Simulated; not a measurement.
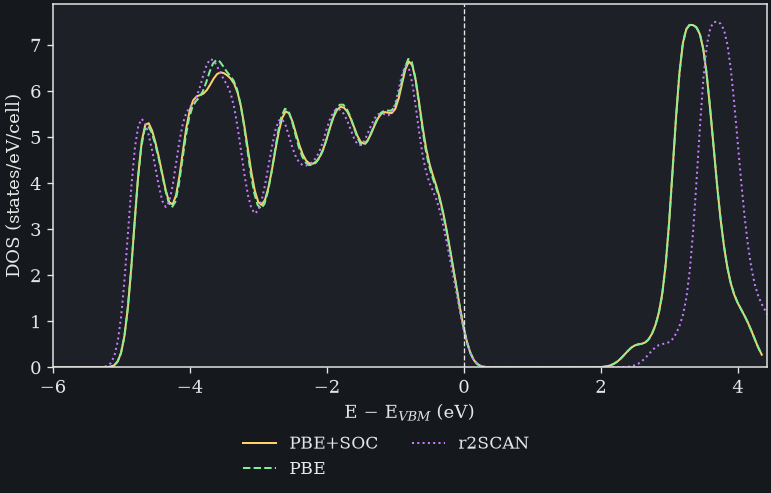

Total densities of states of HfTiO₄, space group I-4m2 (No. 119), 6 atoms in the cell, anatase host type, by three methods on the same cell. The curves are built from the levels of the k mesh with Gaussians 0.3 eV wide, which also blur the band edges. Each is counted from its own valence-band top.

Question: How do the methods compare?

Answer: PBE+SOC gives a gap of 2.27 eV, PBE gives a gap of 2.27 eV and r2SCAN gives a gap of 2.63 eV.

Settings. PBE+SOC: DFT, PBE with spin-orbit coupling, plane waves, PAW, 10×10×10 k mesh, 420 eV cutoff. PBE: DFT, PBE, plane waves, PAW, no spin polarisation, 10×10×10 k mesh, 420 eV cutoff, Fermi-Dirac smearing of 0.02 eV. r2SCAN: DFT, r2SCAN, plane waves, PAW, no spin polarisation, 10×10×10 k mesh, 500 eV cutoff.

Run times: 3 timed runs behind this (inputs of 6 atoms) took 14 to 68 s of wall time each, on 4 threads of Arm Neoverse V2. The machines were shared, so the times are rough. The program was a development build.
